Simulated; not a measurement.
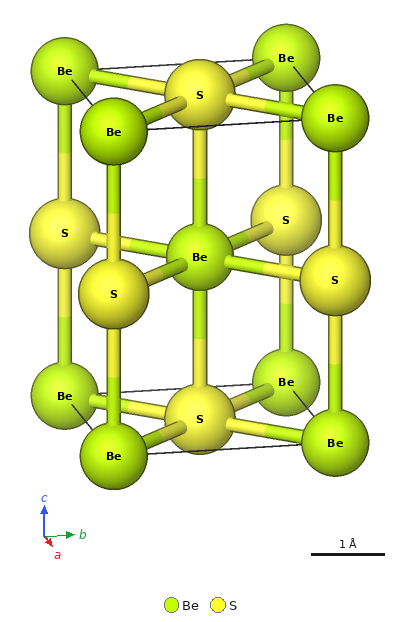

The input geometry (ball-and-stick view of the cell 2 times as large as that of the calculation, set on its symmetry axes, seen slightly off an axis).

BeS: band-structure calculation

BeS (I4/mmm, 2 atoms in the cell), computed with DFT, r2SCAN, plane waves, PAW, no spin polarisation.

The structure was built on a prototype by a generator. The geometry comes from this level: r2SCAN (a point of a series of strains). It belongs to a series of runs on one base structure; here: biaxial_xy strain -4.9%.

## Input
```yaml
crystal:
  lattice:
    - [0.0, 2.204444837, 2.3172972112]
    - [2.204444837, 0.0, 2.3172972112]
    - [2.204444837, 2.204444837, 0.0]
  atoms:
    - { symbol: Be, position: [0.0, 0.0, 0.0] }
    - { symbol: S, position: [0.5, 0.5, 0.5] }
kpoints:
  mp_grid: { grid: [10, 10, 10] }
  band_path:
    path:
      - [0.0, 0.0, 0.0]
      - [0.5, 0.0, 0.5]
      - [0.625, 0.25, 0.625]
      - [0.375, 0.375, 0.75]
      - [0.5, 0.5, 0.5]
      - [0.5, 0.25, 0.75]
      - [0.15, 0.15, 0.3]
    npoints: 1
hamiltonian:
  xc: r2scan
scf:
  occupations: { method: fixed }
  n_extra_bands: 4
output:
  forces: true
  stress: true
  eigenvalues: true
  write_density: true
  write_potential: true
  elf: true
  volumetric_format: npy
```

Hardware: 4 threads of an x86-64 CPU, shared host.

Command:
```bash
dft run input.yaml --threads 4 --pin off --max-ram 3686MiB --backend cpu --events-out ev --progress --plain --runs-dir out
```

## What the program printed
```
scf.n_extra_bands = 4 over 4 filled bands (N_el = 8.0): the run solves 8 bands
Engine: dft, x86_64-unknown-linux-gnu
Pseudopotentials: kind: paw
Pseudopotential: Be, paw, valence charge 2, recommended cutoff 500 eV (meta_gga), Be.paw
Pseudopotential: S, paw, valence charge 6, recommended cutoff 500 eV (meta_gga), S.paw
Functional definition: r2SCAN
  parameter k0 = 0.174
  parameter k1 = 0.065
  parameter a1 = 4.9479
  exchange = r2scan_x(k0 = k0, k1 = k1, a1 = a1)
  correlation = r2scan_c
Crystal: 2 atoms, lattice volume = 22.522 Å³
Basis set: ecut = 500 eV, 561 PW (Γ), exchange–correlation on 96×96×96 points (64 copies of the dense FFT grid, shifted against one another)
Bands: 8, of which v1, the nominal top of the filled ones, is band 4 counted from 1 (3 counted from 0)
Symmetry: 16 space group operations
Space group: I4/mmm (ITA 139), of the structure as read, at distance tolerance 2.8e-5 Å
k-points: 102 of 1000
Non-local potential: Be, projectors of the file, l = 0: 2, l = 1: 2, l = 2: 1
Non-local potential: S, projectors of the file, l = 0: 2, l = 1: 2, l = 2: 2
PAW form: soft (Blöchl's): semilocal exchange-correlation on the pseudo side does not see the compensation charge
PAW frozen core: Be, regenerated for the run's functional (the file was generated under x = pbe(κ = 0.804, μ = 0.2195149727645171), c = pbe(β = 0.06672455060314922))
PAW frozen core: S, regenerated for the run's functional (the file was generated under x = pbe(κ = 0.804, μ = 0.2195149727645171), c = pbe(β = 0.06672455060314922))
PAW one-centre angular grid: Be, 302 points (default); XC on 255 of its mesh's 2635 points in the sphere
PAW one-centre angular grid: S, 302 points (default); XC on 160 Gauss nodes
Initial density: superposition of atomic densities (neutral atoms: chi_scale 0, normalization atom), corrected by the library's trained network
Initial wavefunctions: pseudopotential atomic-orbital guess
Functional: x = r2scan, c = r2scan; τ floored in thin density (d = 2e-4 eV/Å³)
SCF iter   1: F=—  HF=-1000.140863 eV  |F-HF|=—  |Δ(HF+E_count)|=         —  Δρ=6.47e-3  dr2=8.89e-3  dr2_τ=2.80e-2  ethr=1.77e-3  ⟨swp⟩=4.5  Hψ=5789  notcnv=0  defer=198
preconditioner: auto → none  [insulator: Δε(μ)=0.962 eV  Ē_g=14.239 eV  n_scr=0 (ndim 8)  ℏωp=22.1 eV  f_vac=0.000  ε∞_Penn≈3.4]
SCF iter   2: F=—  HF=-1000.248134 eV  |F-HF|=—  |Δ(HF+E_count)|=   1.07e-1  Δρ=4.16e-3  dr2=3.41e-3  dr2_τ=3.44e-5  ethr=1.11e-4  ⟨swp⟩=2.0  Hψ=2248  notcnv=0  defer=200
SCF iter   3: F=—  HF=-1000.248602 eV  |F-HF|=—  |Δ(HF+E_count)|=   4.68e-4  Δρ=2.10e-3  dr2=1.32e-3  dr2_τ=3.88e-5  ethr=4.27e-5  ⟨swp⟩=2.1  Hψ=1434  notcnv=0  defer=203
SCF iter   4: F=—  HF=-1000.248676 eV  |F-HF|=—  |Δ(HF+E_count)|=   7.38e-5  Δρ=4.28e-4  dr2=4.86e-5  dr2_τ=7.99e-7  ethr=1.66e-5  ⟨swp⟩=2.7  Hψ=1397  notcnv=0  defer=204
SCF iter   5: F=—  HF=-1000.248681 eV  |F-HF|=—  |Δ(HF+E_count)|=   4.74e-6  Δρ=8.97e-5  dr2=2.12e-6  dr2_τ=1.70e-8  ethr=6.07e-7  ⟨swp⟩=2.3  Hψ=1207  notcnv=0  defer=17
SCF iter   6: F=-1000.248681 eV  HF=-1000.248681 eV  |F-HF|=5.64e-10  |Δ(HF+E_count)|=   1.93e-7  Δρ=1.15e-5  dr2=3.38e-8  dr2_τ=2.68e-10  ethr=1.25e-9  ⟨swp⟩=8.0  Hψ=6363  notcnv=0
SCF 1 converged in 6 iterations: F = -1000.248681 eV  dr2 = 3.38e-8
  greatest PAW one-centre occupation: 0.876 electrons in one spin orbital (limit 2), on the S atom at site 1 (counted from 0), in its partial waves of l = 0
NSCF: frozen V_eff on 7 k-points
SCF converged after 6 iterations
Free energy (F): -1000.248681 eV
Harris-Foulkes:  -1000.248681 eV  (|F-HF|=5.64e-10)
Internal energy: -1000.248681 eV  (E = F + TS)
E sigma→0 (E₀):  -1000.248681 eV
Fermi energy:    9.320921 eV
--- Per-component energies (eV) ---
  E_band       = 21.909656
  E_kinetic    = 131.088239
  E_local      = -67.337165  (includes V_loc(G=0)·N_el)
  E_nonlocal   = 32.103104
  E_hartree    = 23.142941
  E_xc         = -112.443241
  E_vxc        = -119.378755  (∫ρ·V_xc dr)
  E_paw        = -670.322692  (= ΣΔE_a)
  E_vpaw       = -6.278306  (= ΣTr[D̂ρ^β])
  E_aug_tail   = 0.000000  (compensation charges beyond the density's cutoff)
  E_vtau       = 5.425277  (kinetic-family band-sum trace: ∫τ·v_τ [+ j·A + Jᵃ·Aᵃ] dr)
  E_ewald      = -336.358073
  E_core_change = -0.121794  (= ΣΔE_core)
  E_smearing   = -0.000000  (= −TS)
  E_closure    = 0.000000  (closes the sum)
  Σ components = -1000.248681   (vs F -1000.248681, Δ=0.00e0)
--- Forces (eV/Å), atoms counted from 1 ---
  atom   1  Be    -0.00000000     0.00000000    -0.00000000
  atom   2  S      0.00000000     0.00000000    -0.00000000
  max |Σ_I F_I| component: 2.37e-30 eV/Å
--- Stress (GPa, compression-positive) ---
       16.800273       0.000000       0.000000
        0.000000      16.800273       0.000000
        0.000000       0.000000       8.278997
  P = ⅓ Tr σ = 13.9598 GPa (139.598 kbar)
--- Band table (eV; the first three rows and the last of 102) ---
  k-point 0: bands = ["-7.4965", "8.6999", "8.6999", "9.3209", "16.7295", "17.9010", "18.5821", "18.5821"]
  k-point 1: bands = ["-7.3241", "7.8282", "8.6795", "9.0838", "16.7708", "17.6670", "18.3378", "18.6427"]
  k-point 2: bands = ["-6.8224", "5.7537", "8.6518", "8.8069", "15.5509", "16.2952", "16.8099", "20.1262"]
  k-point 101: bands = ["-3.7862", "1.3608", "5.7523", "5.7523", "11.0769", "13.7155", "23.4704", "23.4704"]
```

## File bands.tsv
```
# k_distance	band_0	band_1	band_2	band_3	band_4	band_5	band_6	band_7
# fermi_ev = 9.320921
# lock_threshold_ev = 1e-6
# [0, 0, 0] at k_distance = 0.000000
# [0.5, 0, 0.5] at k_distance = 1.425117
# [0.625, 0.25, 0.625] at k_distance = 1.916857
# [0.375, 0.375, 0.75] at k_distance = 2.782621
# [0.5, 0.5, 0.5] at k_distance = 3.627227
# [0.5, 0.25, 0.75] at k_distance = 4.610706
# [0.15, 0.15, 0.3] at k_distance = 5.648207
# levels_relative_to = fermi_ev
# free_energy_ev = -1000.248681
# largest_residual_norms_ev = 3.865e-4 9.036e-4 9.965e-4 1.178e-3 9.764e-4 8.727e-4 1.048e-3 1.256e-3
0.000000	-16.817393	-0.621020	-0.621020	0.000000	7.408585	8.580096	9.261158	9.261158
1.425117	-12.586096	-7.941241	-4.349800	-3.502662	1.084773	4.169169	12.727652	14.850806
1.916857	-12.785902	-7.168164	-5.999845	-3.139464	2.378129	7.756660	9.105010	13.199253
2.782621	-13.069597	-7.121874	-6.098377	-2.763383	2.989664	8.392500	9.014229	12.826383
3.627227	-14.092721	-8.369211	-0.935034	-0.534907	3.790337	4.335412	5.108390	12.128923
4.610706	-12.813342	-6.330140	-6.329556	-4.752436	5.743087	6.625327	10.004375	10.348111
5.648207	-15.787493	-4.119442	-2.204700	-0.090208	5.888277	6.615976	8.106636	9.474874
```

## File rho_z.tsv
```
# z_ang	rho[e/angstrom^3]
# format = dft-planar-average/11
# lattice	0.000000000	2.204444837	2.317297211
# lattice	2.204444837	0.000000000	2.317297211
# lattice	2.204444837	2.204444837	0.000000000
# sites	2
# site	4	0.000000000	0.000000000	0.000000000
# site	16	2.204444837	2.204444837	2.317297211
0.000000	1.841442e-1
0.129898	1.907232e-1
0.259796	2.101323e-1
0.389694	2.414284e-1
0.519593	2.828399e-1
0.649491	3.310588e-1
0.779389	3.806277e-1
0.909287	4.244179e-1
1.039185	4.557998e-1
1.169083	4.717686e-1
1.298982	4.748415e-1
1.428880	4.718366e-1
1.558778	4.698405e-1
1.688676	4.718366e-1
1.818574	4.748415e-1
1.948472	4.717686e-1
2.078371	4.557998e-1
2.208269	4.244179e-1
2.338167	3.806277e-1
2.468065	3.310588e-1
2.597963	2.828399e-1
2.727861	2.414284e-1
2.857759	2.101323e-1
2.987658	1.907232e-1
```

## File v_z.tsv
```
# z_ang	v_es[eV]	v_tot[eV]
# format = dft-planar-average/11
# xc	r2scan
# density_cutoff_ev	2000
# datasets	Be=:simpson_from_first_knot:soft:shift=0	S=:simpson_from_first_knot:soft:shift=0
# lattice	0.000000000	2.204444837	2.317297211
# lattice	2.204444837	0.000000000	2.317297211
# lattice	2.204444837	2.204444837	0.000000000
# sites	2
# site	4	0.000000000	0.000000000	0.000000000
# site	16	2.204444837	2.204444837	2.317297211
0.000000	3.150449e0	-6.521188e0
0.129898	3.328630e0	-6.440556e0
0.259796	3.795982e0	-6.275634e0
0.389694	4.386237e0	-6.064496e0
0.519593	4.845360e0	-5.995650e0
0.649491	4.889475e0	-6.456231e0
0.779389	4.382814e0	-7.503315e0
0.909287	3.443495e0	-8.922960e0
1.039185	2.455487e0	-1.029653e1
1.169083	1.747919e0	-1.128882e1
1.298982	1.343106e0	-1.196910e1
1.428880	1.149685e0	-1.235976e1
1.558778	1.093164e0	-1.246577e1
1.688676	1.149685e0	-1.235976e1
1.818574	1.343106e0	-1.196910e1
1.948472	1.747919e0	-1.128882e1
2.078371	2.455487e0	-1.029653e1
2.208269	3.443495e0	-8.922960e0
2.338167	4.382814e0	-7.503315e0
2.468065	4.889475e0	-6.456231e0
2.597963	4.845360e0	-5.995650e0
2.727861	4.386237e0	-6.064496e0
2.857759	3.795982e0	-6.275634e0
2.987658	3.328630e0	-6.440556e0
```

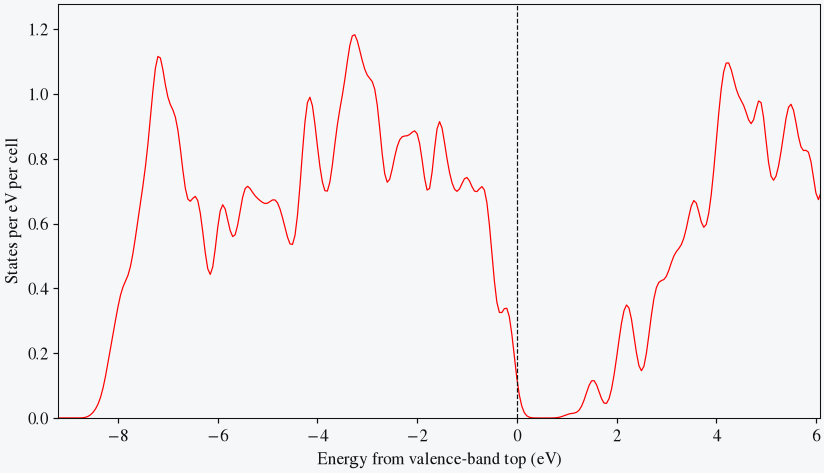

Density of states (the curve is built from the levels of the k mesh with Gaussians 0.3 eV wide, which also blur the band edges), with energies from the valence-band top. There is a gap of 1.08 eV on the k-point mesh. Small ripples come from the finite k-point mesh.

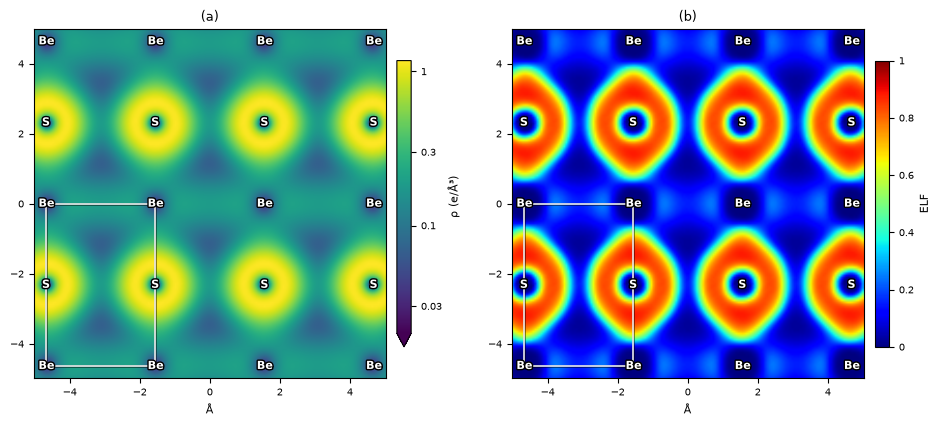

(a) valence electron density; (b) electron localisation function on the (100) plane of the conventional cell. Atoms in the plane: Be and S. Be–S (2.32 Å): ρ at the midpoint is about 0.43 e/Å³; the ELF is about 0.80 at the midpoint. Away from the nuclei the density in this plane falls to 0.07 e/Å³ at its lowest. The plotted fields are those of the smooth pseudo-waves, so they aren't physical inside the PAW spheres.

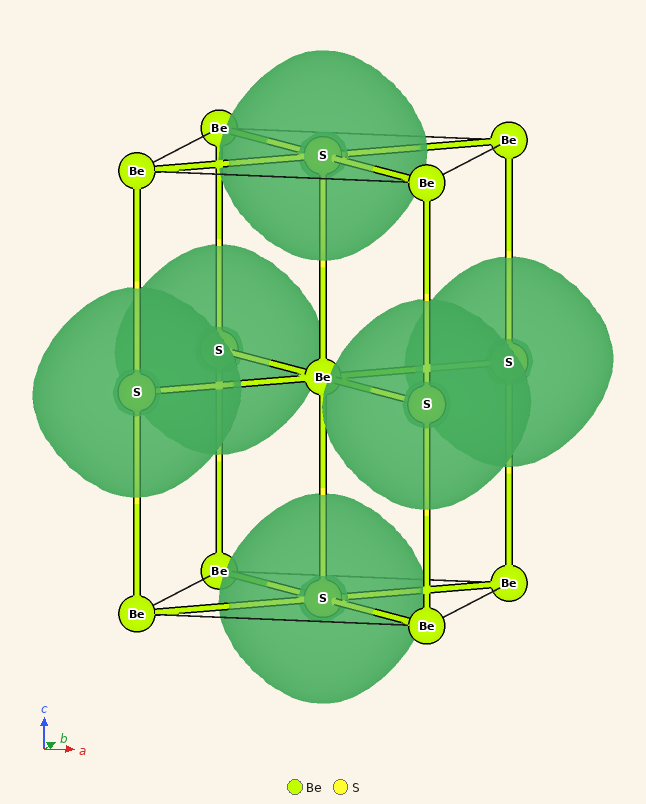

Isosurface of the valence charge density (pseudo) at 0.5 e/Å³ (green), seen slightly off an axis. Sticks mark near contacts. The outline is the cell set on symmetry axes. At this value the density breaks into separate islands; it holds about 50 % of the electrons treated as valence. It is pinched off along the Be–S (2.20 Å) and Be–S (2.32 Å) contacts. On the grid the lowest density along these lines, outside the cores, is 0.32 e/Å³ (Be–S, 2.20 Å) and 0.24 e/Å³ (Be–S, 2.32 Å).

## Key numbers

```json
{"quantity": "outcome", "value": "converged"}
{"quantity": "space group (tolerance 0.01 Å)", "value": "I4/mmm (139)"}
{"quantity": "electrons treated", "value": "8"}
{"quantity": "free energy", "value": "−1000.2487 eV"}
{"quantity": "Fermi energy", "value": "9.321 eV"}
{"quantity": "gap on the k-point mesh", "value": "1.08 eV"}
{"quantity": "pressure", "value": "13.96 GPa"}
{"quantity": "largest force (length of the vector)", "value": "under 0.001 eV/Å"}
{"quantity": "wall time", "value": "0.63 s (CPU time 2 s)"}
{"quantity": "peak memory", "value": "0.48 GiB"}
```
